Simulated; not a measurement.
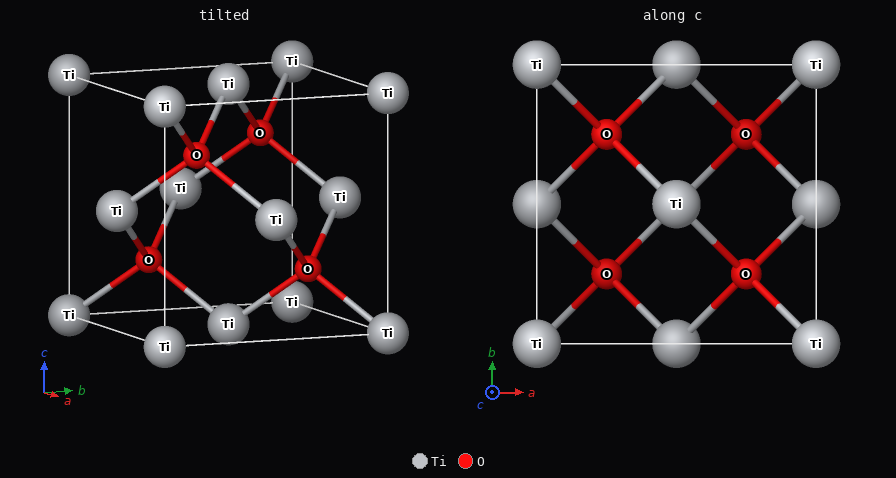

We look at a ball-and-stick model of the crystal slightly off an axis and along the c axis. The frame is the conventional unit cell; atoms at its boundary are shown with their periodic copies. Cell: a = 4.79 Å, b = 4.79 Å, c = 4.79 Å, α = 90.00°, β = 90.00°, γ = 90.00°.

The model is a generated cell, made by putting these elements into a known structure type (the compound may or may not exist in this form); its atoms and cell weren't optimised. It was run through an electronic-structure code as a DFT input.

Give a description of the structure.

Its composition is TiO. It belongs to space group F-43m (No. 216) and has a face-centred cubic lattice. This arrangement goes by the name zinc blende (sphalerite type). Cell content: 4 Ti, 4 O, that is 4 formula units. Ti is linked to four O in a tetrahedral arrangement at about 2.1 Å. O sits among four Ti in a tetrahedral arrangement at about 2.1 Å. Some metal-metal contacts may not be counted. The bonds build a three-dimensional framework.

Computational set-up: DFT, PAW plane waves, PBE+U, plane-wave cutoff 420 eV, k-points about 0.27 Å⁻¹ apart, Fermi-Dirac smearing of 0.1 eV, U_eff = 4.12 eV on Ti d, collinear spins.

Which atoms carry magnetic moments in this run, and how do they order?

The state reached is ferromagnetic. Sizes: Ti 1.1 to 1.3 μB; net moment 4.0 μB in the run's cell of 4 atoms.

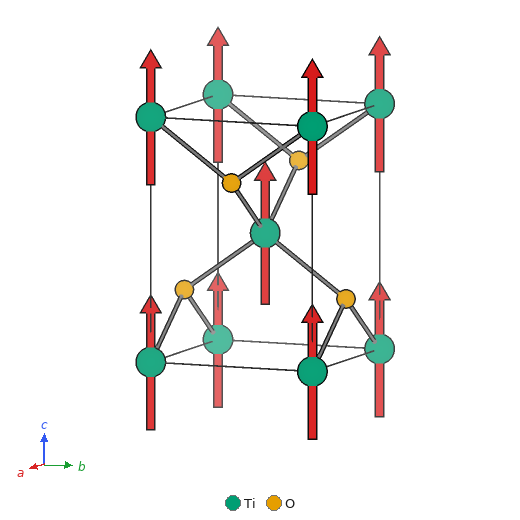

Site moments above 0.25 μB as arrows, small induced ones on non-metal atoms left out (red along the largest or up, blue against, purple across). The run's cell of 4 atoms is drawn, so axes and origin can differ from the first picture.

Predict the gap.

No gap: in this calculation bands cross the Fermi level.

Estimate the Bader charges.

Ti +1.45 to +1.56 e; O -1.51 e.

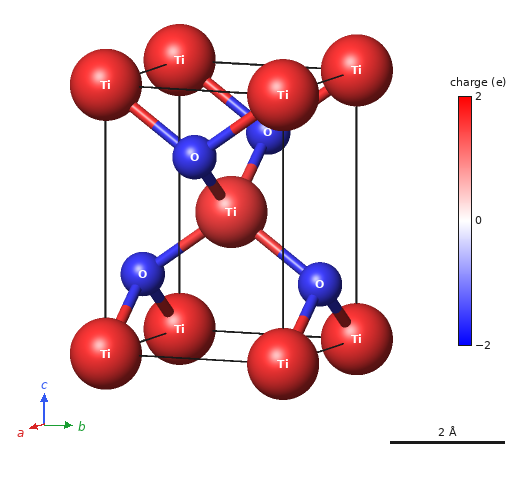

The atoms coloured by those charges. The run's cell of 4 atoms is drawn, so axes and origin can differ from the first picture.

Is this the optimised geometry for these settings?

No. The largest force is 0.69 eV/Å, on O. The pressure is 7.9 GPa, so the cell would expand.

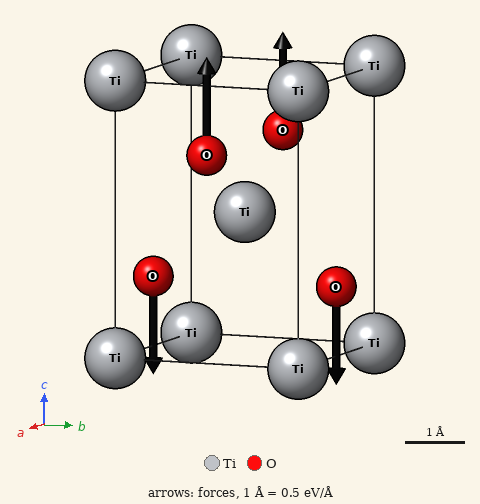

The forces as arrows. The run's cell of 4 atoms is drawn, so axes and origin can differ from the first picture.

Cost: the run behind this (4 atoms in its input) took 75 s on one thread (processor not recorded). The program was a development build.
